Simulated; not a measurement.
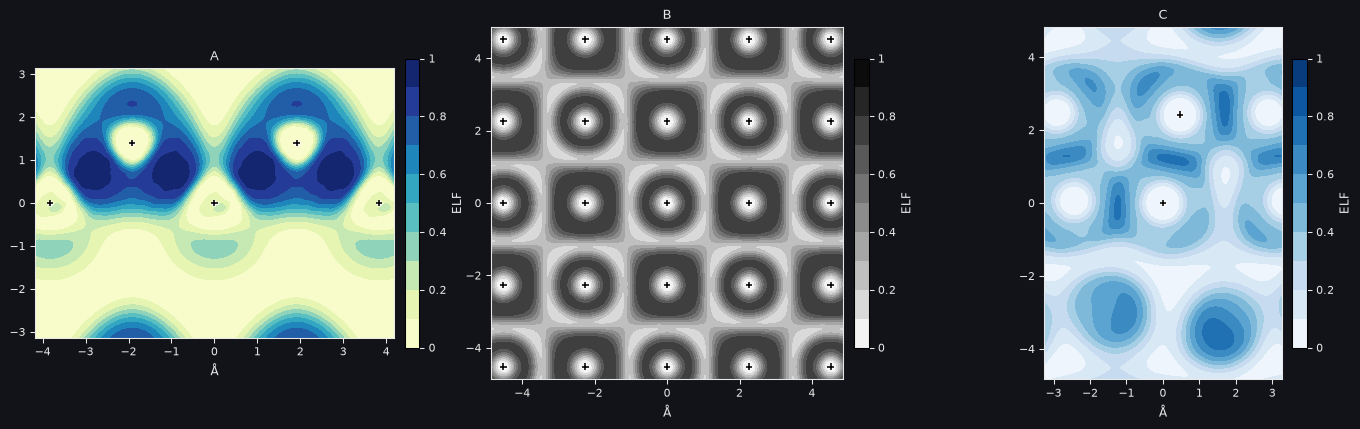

The ELF of 3 systems, each on a plane through atoms (crosses mark nuclei in the plane).

Method: DFT, PBE, plane-wave PAW, default files, scalar-relativistic.

System 1: TaC, the (001) plane of the conventional cell. Space group Fm-3m; computed pressure about −9 GPa in this cell; the program warned that a starting moment wasn't kept; spin-polarised, but the moments vanished.

```cif
data_structure
_symmetry_space_group_name_H-M 'P 1'
_symmetry_Int_Tables_number 1
_cell_length_a 4.5197
_cell_length_b 4.5197
_cell_length_c 4.5197
_cell_angle_alpha 90.000
_cell_angle_beta 90.000
_cell_angle_gamma 90.000
_cell_volume 92.33
loop_
_atom_site_label
_atom_site_type_symbol
_atom_site_fract_x
_atom_site_fract_y
_atom_site_fract_z
_atom_site_occupancy
Ta1 Ta 0.00000 0.00000 0.00000 1
Ta2 Ta 0.50000 0.50000 0.00000 1
Ta3 Ta 0.50000 0.00000 0.50000 1
Ta4 Ta 0.00000 0.50000 0.50000 1
C1 C 0.50000 0.00000 0.00000 1
C2 C 0.00000 0.50000 0.00000 1
C3 C 0.00000 0.00000 0.50000 1
C4 C 0.50000 0.50000 0.50000 1
```

System 2: AlP, the (010) plane of the conventional cell. Space group I-4m2.

```
Al P
1.0
     2.71000    2.71000    0.00000
    -2.71000    2.71000    0.00000
     0.00000    0.00000    5.58260
Al P
2 2
Direct
  0.00000 0.00000 0.00000
  0.50000 0.50000 0.50000
  0.50000 0.00000 0.25000
  0.00000 0.50000 0.75000
```

System 3: Ge, the (101) plane of the conventional cell. Space group P4₃2₁2; computed pressure about 8 GPa in this cell.

```cif
data_structure
_symmetry_space_group_name_H-M 'P 1'
_symmetry_Int_Tables_number 1
_cell_length_a 5.8089
_cell_length_b 5.8089
_cell_length_c 6.8375
_cell_angle_alpha 90.000
_cell_angle_beta 90.000
_cell_angle_gamma 90.000
_cell_volume 230.72
loop_
_atom_site_label
_atom_site_type_symbol
_atom_site_fract_x
_atom_site_fract_y
_atom_site_fract_z
_atom_site_occupancy
Ge1 Ge 0.09330 0.09330 0.00000 1
Ge2 Ge 0.40670 0.59330 0.75000 1
Ge3 Ge 0.90670 0.90670 0.50000 1
Ge4 Ge 0.59330 0.40670 0.25000 1
Ge5 Ge 0.17393 0.36665 0.26831 1
Ge6 Ge 0.13335 0.67393 0.01831 1
Ge7 Ge 0.82607 0.63335 0.76831 1
Ge8 Ge 0.86665 0.32607 0.51831 1
Ge9 Ge 0.67393 0.13335 0.98169 1
Ge10 Ge 0.63335 0.82607 0.23169 1
Ge11 Ge 0.32607 0.86665 0.48169 1
Ge12 Ge 0.36665 0.17393 0.73169 1
```

Q: Which map belongs to which system?

A: Panel A is system 2, AlP: the plane holds Al and P. Al–P (2.37 Å): the ELF peaks at about 0.95 between the atoms (a covalent bond). Panel B is system 1, TaC: the plane holds Ta and C. Ta–C (2.26 Å): the ELF peaks at about 0.80 in the valence shell of C, 0.7 Å from its nucleus, and is about 0.25 at the midpoint. Panel C is system 3, Ge: the plane holds Ge. Ge–Ge (2.47 Å): the ELF peaks at about 0.75 between the atoms.

Cost: 3 timed runs behind this (inputs of 2 to 12 atoms) took 15 to 56 s of wall time each, on 1 to 4 threads of Intel Xeon 6975P-C (Granite Rapids) or Intel Xeon Platinum 8259CL (Skylake/Cascade Lake). Launch command of the longest: `dft run input.yaml --threads 4 --pin off --max-ram 8192MiB --backend cpu --events-out ev --progress --plain --runs-dir out`. The hosts were shared, and the program was a development build.
